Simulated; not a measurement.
## Geometry relaxation of Ti₃Al (part 2 of 2)

Ti₃Al (16 atoms in the cell); DFT PBE, scalar-relativistic, plane waves, PAW, no spin polarisation; cutoff 420 eV, 4×4×4 k-mesh, Gaussian smearing of 0.1 eV. The structure was built on a prototype by a generator; it need not be a known phase. It belongs to a series of runs on one base structure; here: elements placed on the fcc lattice at random, relaxed further on a centred mesh.

Geometry of the input (Å; fractional positions):
```
-4.1218  4.1838  -4.1219
4.0366  4.0132  4.0366
4.1184  -4.0985  -4.0332
Al 0.0029  0.2515  0.7557
Al 0.4923  0.9954  0.4999
Al 0.2577  0.2520  0.5000
Al 0.7470  0.9957  0.2442
Ti 0.2432  0.9925  0.7517
Ti 0.7585  0.5065  0.7515
Ti 0.5005  0.7491  0.7511
Ti 0.9994  0.5015  0.4998
Ti 0.5068  0.2549  0.2483
Ti 0.7504  0.7460  0.5001
Ti 0.0005  0.0033  0.0025
Ti 0.2494  0.4980  0.2489
Ti 0.9915  0.7408  0.2482
Ti 0.7494  0.2440  0.9973
Ti 0.4982  0.5007  0.9976
Ti 0.2518  0.7466  0.0024
```

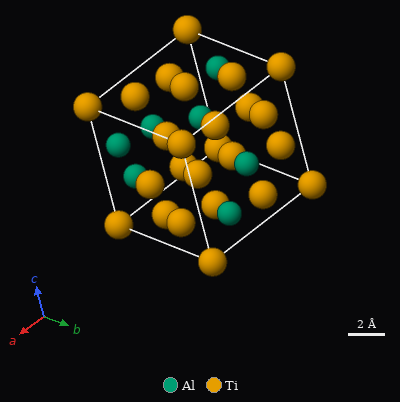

**Figure 1.** The geometry at step 3 of the log (spheres-only view of the cell of the calculation, seen at an oblique angle).

Output, continued:
```
--- Forces (eV/Å), atoms counted from 1 ---
  atom   1  Al    -0.00114515    -0.00029715     0.00109336
  atom   2  Al    -0.00173332    -0.00097295    -0.00194250
  atom   3  Al     0.00183993     0.00134434     0.00199246
  atom   4  Al     0.00105560     0.00004669    -0.00118109
  atom   5  Ti     0.00102930     0.01332212     0.00375013
  atom   6  Ti    -0.00338223    -0.01298432    -0.00089225
  atom   7  Ti    -0.00094325    -0.00052963     0.00080585
  atom   8  Ti     0.00320012    -0.00033859     0.00250459
  atom   9  Ti    -0.00101386    -0.01305552    -0.00354894
  atom  10  Ti    -0.00346220     0.00015148    -0.00283000
  atom  11  Ti    -0.00313058    -0.00151552    -0.00743700
  atom  12  Ti     0.00077408    -0.00006266    -0.00092818
  atom  13  Ti     0.00354468     0.01328883     0.00088560
  atom  14  Ti     0.00335434     0.00156066     0.00743932
  atom  15  Ti    -0.00719268    -0.00141552    -0.00240728
  atom  16  Ti     0.00720510     0.00145770     0.00269582
  max |Σ_I F_I| component: 1.15e-7 eV/Å
--- Stress (GPa, compression-positive) ---
       -0.013234       0.008496       0.003414
        0.008496       0.001937       0.008847
        0.003414       0.008847      -0.012811
  P = ⅓ Tr σ = -0.0080 GPa (-0.080 kbar)
--- Band table (eV; the first three rows and the last of 36) ---
  k-point 0: bands = ["-44.7058", "-44.6358", "-44.6319", "-44.6138", "-44.6044", "-44.6028", "-44.5782", "-44.5630", "-44.5542", "-44.5318", "-44.5294", "-44.5277", "-21.2006", "-21.1683", "-21.1473", "-21.1212", "-21.1119", "-21.0558", "-21.0503", "-21.0479", "-21.0470", "-20.9857", "-20.9752", "-20.9606", "-20.9597", "-20.9558", "-20.9524", "-20.8917", "-20.8489", "-20.8461", "-20.8457", "-20.8398", "-20.8172", "-20.8071", "-20.7763", "-20.7686", "-20.7517", "-20.7513", "-20.7452", "-20.7192", "-20.7177", "-20.6934", "-20.6679", "-20.6566", "-20.6352", "-20.6119", "-20.5956", "-20.5849", "3.9718", "6.9410", "6.9711", "7.1726", "8.0748", "8.6737", "8.9240", "9.1319", "9.1526", "9.3718", "9.4301", "9.6062", "9.7507", "9.8070", "9.8311", "10.0637", "10.5650", "10.6155", "10.7471", "11.2701", "11.2732", "11.5136", "11.5262", "11.5434", "11.5757", "11.5840", "11.7003", "11.7844", "11.7914", "11.8904", "11.9578", "12.1603", "12.3014", "12.3416", "12.3480", "12.3674", "12.5094", "12.5668", "12.6288", "12.7879", "12.9146", "13.1620", "13.2160", "13.3526", "13.3599", "13.5228"]
  k-point 1: bands = ["-44.6957", "-44.6504", "-44.6363", "-44.6171", "-44.6042", "-44.5967", "-44.5734", "-44.5600", "-44.5547", "-44.5382", "-44.5335", "-44.5187", "-21.1729", "-21.1727", "-21.1376", "-21.1323", "-21.1195", "-21.1182", "-21.0727", "-21.0489", "-21.0434", "-20.9892", "-20.9813", "-20.9707", "-20.9502", "-20.9395", "-20.9085", "-20.8875", "-20.8793", "-20.8400", "-20.8199", "-20.8067", "-20.8013", "-20.7875", "-20.7655", "-20.7631", "-20.7546", "-20.7486", "-20.7390", "-20.7304", "-20.7116", "-20.7038", "-20.6716", "-20.6669", "-20.6454", "-20.6428", "-20.6027", "-20.5861", "4.2049", "6.4587", "6.7807", "6.8453", "8.4917", "8.6297", "8.7063", "8.9931", "9.3199", "9.4740", "9.5151", "9.7022", "9.8854", "10.1165", "10.1916", "10.3345", "10.6687", "10.7608", "10.8585", "11.0001", "11.0704", "11.1492", "11.2252", "11.5188", "11.5459", "11.5616", "11.6342", "11.6380", "11.8378", "11.8837", "11.9121", "12.0360", "12.2196", "12.2322", "12.4513", "12.4778", "12.6141", "12.7858", "12.8435", "12.8959", "13.0205", "13.0558", "13.2517", "13.2940", "13.3268", "13.3714"]
  k-point 2: bands = ["-44.6719", "-44.6664", "-44.6571", "-44.6101", "-44.6056", "-44.5941", "-44.5680", "-44.5576", "-44.5567", "-44.5411", "-44.5357", "-44.5146", "-21.2062", "-21.1572", "-21.1486", "-21.1240", "-21.1080", "-21.0932", "-21.0861", "-21.0661", "-21.0356", "-21.0295", "-20.9922", "-20.9736", "-20.9579", "-20.9033", "-20.8968", "-20.8807", "-20.8707", "-20.8123", "-20.8119", "-20.8050", "-20.8019", "-20.7682", "-20.7667", "-20.7658", "-20.7548", "-20.7436", "-20.7198", "-20.7173", "-20.7085", "-20.7059", "-20.6971", "-20.6863", "-20.6733", "-20.6320", "-20.6274", "-20.5846", "4.5612", "5.8333", "6.6337", "6.7278", "8.3317", "8.3973", "9.2144", "9.2287", "9.2550", "9.3464", "9.8577", "10.1133", "10.1160", "10.2516", "10.3557", "10.4600", "10.5960", "10.6513", "10.7654", "10.8354", "10.9427", "10.9597", "11.1691", "11.2817", "11.3025", "11.5829", "11.7074", "11.7261", "11.7571", "11.7697", "12.0188", "12.0280", "12.2288", "12.3130", "12.4737", "12.5723", "12.6010", "12.6416", "12.8273", "12.8953", "12.9741", "12.9849", "13.1160", "13.2896", "13.4617", "13.4784"]
  k-point 35: bands = ["-44.6677", "-44.6602", "-44.6544", "-44.6141", "-44.6076", "-44.5963", "-44.5823", "-44.5744", "-44.5504", "-44.5353", "-44.5273", "-44.5089", "-21.2263", "-21.2028", "-21.1917", "-21.1828", "-21.0495", "-21.0479", "-21.0347", "-21.0326", "-21.0140", "-21.0119", "-20.9663", "-20.9608", "-20.9359", "-20.9338", "-20.9296", "-20.9169", "-20.8464", "-20.8381", "-20.8308", "-20.8080", "-20.8026", "-20.7866", "-20.7721", "-20.7513", "-20.7502", "-20.7326", "-20.7122", "-20.7075", "-20.6967", "-20.6893", "-20.6810", "-20.6762", "-20.6665", "-20.6657", "-20.6329", "-20.6282", "5.0553", "5.4413", "6.3537", "7.0540", "7.7383", "7.7727", "9.1133", "9.3355", "9.3686", "9.3891", "9.8989", "9.9784", "10.1897", "10.2349", "10.4060", "10.6547", "10.8495", "10.8730", "10.9942", "11.0185", "11.1025", "11.2918", "11.3010", "11.4887", "11.5077", "11.6076", "11.6856", "11.6973", "11.7218", "11.8728", "11.8944", "11.9390", "12.1875", "12.3985", "12.4032", "12.5928", "12.6108", "12.8421", "12.9062", "12.9679", "13.0019", "13.0079", "13.0480", "13.1229", "13.1709", "13.2418"]
--- Relaxed structure (3 steps of the walk, 3 accepted, 1 SCFs on fresh bases) ---
  F+E_penalty+E_count = -32148.23303533 eV   max|allowed force component| = 1.332e-2 eV/Å   (the final SCF, on the basis selected at the relaxed cell)
  cell:  # Å, volume = 272.2310 Å³
    - [-4.114297761780541, 4.17018589174254, -4.114344381981078]
    - [4.04591253870677, 4.033100535683864, 4.045896204929497]
    - [4.10150564030866, -4.101611671948804, -4.033103459256594]
  atoms:
    - { symbol: Al, position: [0.00289182284087372, 0.25158170953839426, 0.7557651324019865] }
    - { symbol: Al, position: [0.4954422138370136, 0.9962457007981688, 0.4999291975287871] }
    - { symbol: Al, position: [0.2544603239459613, 0.25105909833290463, 0.4999608835311978] }
    - { symbol: Al, position: [0.7470379910691444, 0.9957468145052847, 0.24412592245176754] }
    - { symbol: Ti, position: [0.24551075585095375, 0.9940181408402029, 0.7523663075153261] }
    - { symbol: Ti, position: [0.7568304399312888, 0.5056955201201289, 0.7523567360048159] }
    - { symbol: Ti, position: [0.5005455087550188, 0.7492327868291027, 0.7510911038809518] }
    - { symbol: Ti, position: [1.0000043631951732, 0.5024154365795747, 0.49991176267502757] }
    - { symbol: Ti, position: [0.5044144817491828, 0.2532963864627927, 0.24753824887477868] }
    - { symbol: Ti, position: [0.7499070851686476, 0.7449198954982413, 0.4999779749022398] }
    - { symbol: Ti, position: [-0.000614181485768709, 0.002725619407299678, -0.0004852388020099676] }
    - { symbol: Ti, position: [0.2493855675332128, 0.4980897886108256, 0.24880132946971864] }
    - { symbol: Ti, position: [0.9930800375630379, 0.7416062678739012, 0.24752028419101874] }
    - { symbol: Ti, position: [0.7505358657161489, 0.24457890694377016, 1.000365952114398] }
    - { symbol: Ti, position: [0.4998463866105673, 0.5031546940526739, 1.0004150561400358] }
    - { symbol: Ti, position: [0.2500863688195434, 0.7441592826067345, -0.0005131099800397554] }
```

Trajectory as extended XYZ (Å, eV, eV/Å), 4 frames, from step=1 to step=4:
```
16
Lattice="-4.1218 4.1838 -4.1219 4.0366 4.0132 4.0366 4.1184 -4.0985 -4.0332" Properties=species:S:1:pos:R:3:forces:R:3 step=1 energy=-32148.22323 pressure_GPa=-0.08
Al    4.1157   -2.0758   -2.0443    0.0114   0.0037  -0.0104
Al    4.0479    4.0054   -0.0273   -0.0255   0.0699  -0.0234
Al    2.0141    0.0403   -2.0614    0.0237  -0.0763   0.0225
Al    1.9461    6.1205   -0.0447   -0.0102   0.0029   0.0118
Ti    6.0994    1.9199   -0.0280    0.0116   0.0226  -0.0433
Ti    2.0135    2.1259   -4.1126    0.0485  -0.0274  -0.0145
Ti    4.0542    2.0219   -2.0681    0.0078   0.0045  -0.0055
Ti   -0.0362    4.1452   -4.1107   -0.0320   0.0469  -0.0324
Ti   -0.0376    2.1258   -2.0613   -0.0125  -0.0258   0.0462
Ti    1.9774    4.0839   -2.0989    0.0269  -0.0472   0.0289
Ti    0.0214    0.0049    0.0009   -0.0507   0.0337   0.0923
Ti    2.0072    2.0220   -0.0213   -0.0050   0.0052   0.0089
Ti   -0.0743    6.1036   -2.0977   -0.0447   0.0236   0.0122
Ti    2.0031    0.0271   -6.1262    0.0518  -0.0351  -0.0943
Ti    4.0762    0.0053   -4.0556    0.0937   0.0322  -0.0434
Ti    1.9857    4.0399    1.9660   -0.0949  -0.0335   0.0445
16
Lattice="-4.1082 4.1596 -4.1083 4.0494 4.0414 4.0493 4.0918 -4.1004 -4.0329" Properties=species:S:1:pos:R:3:forces:R:3 step=2 energy=-32148.22833 pressure_GPa=0.19
Al    4.0990   -2.0698   -2.0406   -0.0097  -0.0038   0.0078
Al    4.0458    4.0434   -0.0160   -0.0141  -0.0309  -0.0153
Al    2.0157    0.0164   -2.0465    0.0152   0.0347   0.0153
Al    1.9626    6.1308   -0.0218    0.0073  -0.0015  -0.0099
Ti    6.0937    1.9541   -0.0222    0.0090   0.0276   0.0388
Ti    2.0220    2.1054   -4.0948   -0.0424  -0.0208  -0.0060
Ti    4.0516    2.0308   -2.0522   -0.0083  -0.0049   0.0066
Ti   -0.0321    4.1462   -4.0938    0.0409  -0.0583   0.0387
Ti   -0.0324    2.1056   -2.0402   -0.0079  -0.0235  -0.0415
Ti    1.9851    4.0736   -2.0773   -0.0388   0.0585  -0.0382
Ti    0.0055    0.0137    0.0258    0.0449  -0.0218  -0.0870
Ti    2.0099    2.0305   -0.0104    0.0076  -0.0030  -0.0073
Ti   -0.0683    6.1139   -2.0764    0.0392   0.0251   0.0079
Ti    2.0065    0.0053   -6.1380   -0.0435   0.0221   0.0887
Ti    4.0881    0.0135   -4.0564   -0.0883  -0.0200   0.0425
Ti    1.9732    4.0470    1.9937    0.0891   0.0205  -0.0414
16
Lattice="-4.1143 4.1702 -4.1143 4.0459 4.0331 4.0459 4.1015 -4.1016 -4.0331" Properties=species:S:1:pos:R:3:forces:R:3 step=3 energy=-32148.23307 pressure_GPa=-0.01
Al    4.1058   -2.0731   -2.0421   -0.0011  -0.0003   0.0011
Al    4.0428    4.0335   -0.0240   -0.0017  -0.0010  -0.0020
Al    2.0194    0.0230   -2.0476    0.0019   0.0013   0.0020
Al    1.9565    6.1299   -0.0295    0.0011   0.0000  -0.0012
Ti    6.0974    1.9469   -0.0228    0.0010   0.0133   0.0037
Ti    2.0180    2.1098   -4.1022   -0.0034  -0.0130  -0.0009
Ti    4.0525    2.0284   -2.0573   -0.0009  -0.0005   0.0008
Ti   -0.0312    4.1461   -4.0978    0.0032  -0.0003   0.0025
Ti   -0.0352    2.1098   -2.0489   -0.0010  -0.0130  -0.0035
Ti    1.9792    4.0809   -2.0880   -0.0035   0.0001  -0.0028
Ti    0.0116    0.0104    0.0155   -0.0031  -0.0015  -0.0074
Ti    2.0096    2.0283   -0.0143    0.0008  -0.0001  -0.0009
Ti   -0.0701    6.1171   -2.0837    0.0035   0.0133   0.0009
Ti    2.0046    0.0132   -6.1330    0.0034   0.0016   0.0074
Ti    4.0824    0.0104   -4.0556   -0.0072  -0.0014  -0.0024
Ti    1.9798    4.0463    1.9839    0.0072   0.0015   0.0027
16
Lattice="-4.1143 4.1702 -4.1143 4.0459 4.0331 4.0459 4.1015 -4.1016 -4.0331" Properties=species:S:1:pos:R:3:forces:R:3 step=4 energy=-32148.23304 pressure_GPa=-0.01
Al    4.1058   -2.0731   -2.0421   -0.0011  -0.0003   0.0011
Al    4.0428    4.0335   -0.0240   -0.0017  -0.0010  -0.0019
Al    2.0194    0.0230   -2.0476    0.0018   0.0013   0.0020
Al    1.9565    6.1299   -0.0295    0.0011   0.0000  -0.0012
Ti    6.0974    1.9469   -0.0228    0.0010   0.0133   0.0037
Ti    2.0180    2.1098   -4.1022   -0.0034  -0.0130  -0.0009
Ti    4.0525    2.0284   -2.0573   -0.0009  -0.0005   0.0008
Ti   -0.0312    4.1461   -4.0978    0.0032  -0.0003   0.0025
Ti   -0.0352    2.1098   -2.0489   -0.0010  -0.0131  -0.0035
Ti    1.9792    4.0809   -2.0880   -0.0035   0.0002  -0.0028
Ti    0.0116    0.0104    0.0155   -0.0031  -0.0015  -0.0074
Ti    2.0096    2.0283   -0.0143    0.0008  -0.0001  -0.0009
Ti   -0.0701    6.1171   -2.0837    0.0035   0.0133   0.0009
Ti    2.0046    0.0132   -6.1330    0.0034   0.0016   0.0074
Ti    4.0824    0.0104   -4.0556   -0.0072  -0.0014  -0.0024
Ti    1.9798    4.0463    1.9839    0.0072   0.0015   0.0027
```

Time and hardware: the PBE cell relaxation behind this (16 atoms in its input) took 2.2 min of wall time on 4 threads of Arm Neoverse V1, with a peak memory of 1.3 GiB. Command: `dft run input.yaml --threads 4 --pin off --max-ram 9216MiB --backend cpu --events-out ev --progress --plain --runs-dir out`. The host was shared, and the program was a development build.
